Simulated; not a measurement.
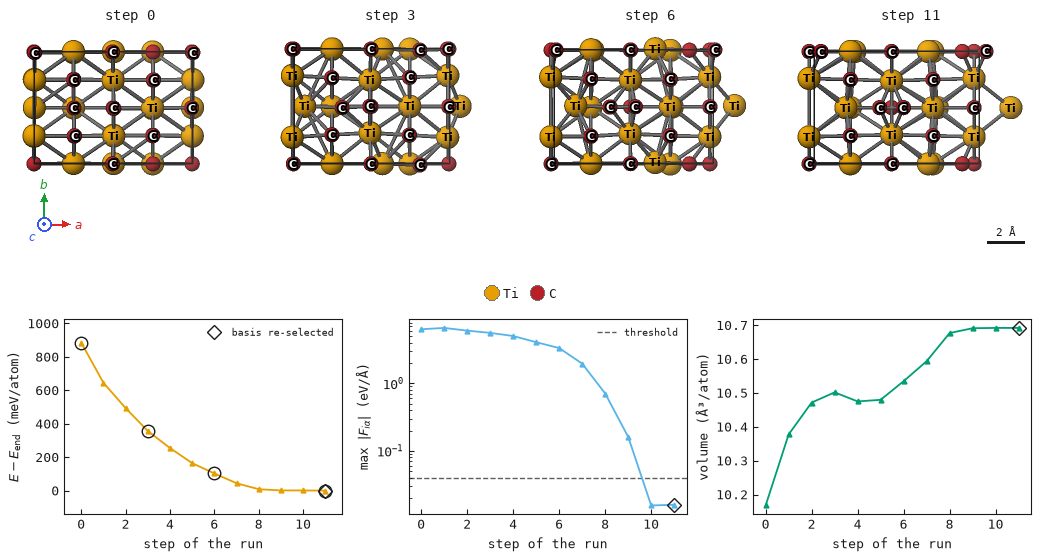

Frames of a relaxation of a crystal of TiC (a generated structure, set up in P1) (coarse preliminary run), marked on the history of the run. A ball-and-stick model of the larger cell on standard axes (2 times the calculation's cell) (origin shifted), seen along the c axis.

Case: C and Ti exchanged on 1 pairs of sites drawn at random in a supercell of the crystal.

The calculation used an electronic-structure code, DFT PBE, scalar-relativistic, plane waves, PAW.

The input:
```yaml
crystal:
  lattice:
    - [0.0, 4.3328214717, 4.3328214717]
    - [4.3328214717, 0.0, 4.3328214717]
    - [4.3328214717, 4.3328214717, 0.0]
  atoms:
    - { symbol: Ti, position: [0.5006313937, 0.996106295, 0.0003181199] }
    - { symbol: Ti, position: [0.4972482104, 0.9952708312, 0.5014633005] }
    - { symbol: Ti, position: [0.5010476098, 0.4974198048, 0.9994119875] }
    - { symbol: C, position: [0.498160198, 0.4976575455, 0.5026526011] }
    - { symbol: Ti, position: [0.9959513895, 0.0002784902, 0.9949045656] }
    - { symbol: Ti, position: [0.0040604346, 0.00223873, 0.4976914245] }
    - { symbol: Ti, position: [0.9955564861, 0.5074904255, 0.9975074776] }
    - { symbol: Ti, position: [0.0045785725, 0.5037906808, 0.4912704648] }
    - { symbol: C, position: [0.251048076, 0.2448343238, 0.2512446002] }
    - { symbol: C, position: [0.244567652, 0.2492587382, 0.7548149527] }
    - { symbol: C, position: [0.24474141, 0.7538993601, 0.254645038] }
    - { symbol: C, position: [0.2414854636, 0.7471196787, 0.7567180259] }
    - { symbol: Ti, position: [0.7507658879, 0.2494909509, 0.251128652] }
    - { symbol: C, position: [0.7552325316, 0.2400777925, 0.7586779612] }
    - { symbol: C, position: [0.7508146456, 0.7529328206, 0.2436923382] }
    - { symbol: C, position: [0.7547170443, 0.745572711, 0.7435539614] }
  symmetry: { detect: false }
basis:
  ecutwfc: 420
kpoints:
  mp_grid: { grid: [3, 3, 3], shift: [0.0, 0.0, 0.0] }
hamiltonian:
  xc: pbe
scf:
  occupations: { method: gaussian, width: 0.1 }
  lower_state_search: "off"
output:
  forces: true
  stress: true
  eigenvalues: true
relax:
  adjacent_minimum: "off"
  f_tol: 0.04
  max_steps: 50
  cell: { stress_tol: 0.3 }
```

Run as
```bash
dft run input.yaml --threads 4 --pin off --max-ram 9216MiB --backend cpu --events-out ev --progress --plain --runs-dir out
```

Describe the path.

The energy falls by 885 meV per atom in 10 accepted moves (11 points after the start). Largest force component: 6.4 eV/Å at the start, 0.016 eV/Å at the end. The pressure goes from 11.63 to 0.17 GPa. At 1 point the geometry stayed and the basis and grid were re-selected for the new cell (energy shift of 1.2 meV per atom at most each time). Ti13 moves most relative to the cell: 1.73 Å along [1 0 1]. By element the largest moves are Ti 1.73 Å, C 1.32 Å. The drawn cell changes as follows: a 10.613 → 10.935 Å (+3.0 %), b 6.128 → 6.152 Å (+0.4 %), c 6.128 → 6.151 Å (+0.4 %), β 125.3° → 124.2°; the volume changes by +5.2 %. Near-neighbour distances that change, for instance: Ti5–Ti13 2.191 → 4.032 Å, C11–Ti13 3.096 → 2.188 Å, C10–Ti13 3.094 → 2.188 Å, C4–C12 2.182 → 1.297 Å. New near contacts form, among them: C10–Ti13 (3.09 → 2.19 Å), C11–Ti13 (3.10 → 2.19 Å), C4–C12 (2.18 → 1.30 Å), C4–Ti6 (3.06 → 2.19 Å). Near contacts open, among them: Ti5–Ti13 (2.19 → 4.03 Å). Among the angles between lasting bonds that change: Ti2–Ti13–Ti7 178.6° → 96.5°, Ti2–Ti13–C4 89.9° → 131.8°, Ti2–C12–Ti7 179.1° → 145.5°. The space group (tolerance 0.01 Å) goes from P1 (No. 1) to I4/mmm (No. 139). The run took 2.4 min on 4 threads of Intel(R) Xeon(R) Processor @ 2.50GHz (Skylake/Cascade Lake), on a shared host, peak memory 0.73 GiB. Energy changes below include the shifts from bases selected anew. From step 0 to 3: Ti13 moves most (0.57 Å), volume +3.3 %, energy −528 meV per atom. From step 3 to 6: Ti13 moves most (0.60 Å), volume +0.3 %, energy −254 meV per atom. From step 6 to 11: Ti13 moves most (0.51 Å), volume +1.5 %, energy −103 meV per atom.
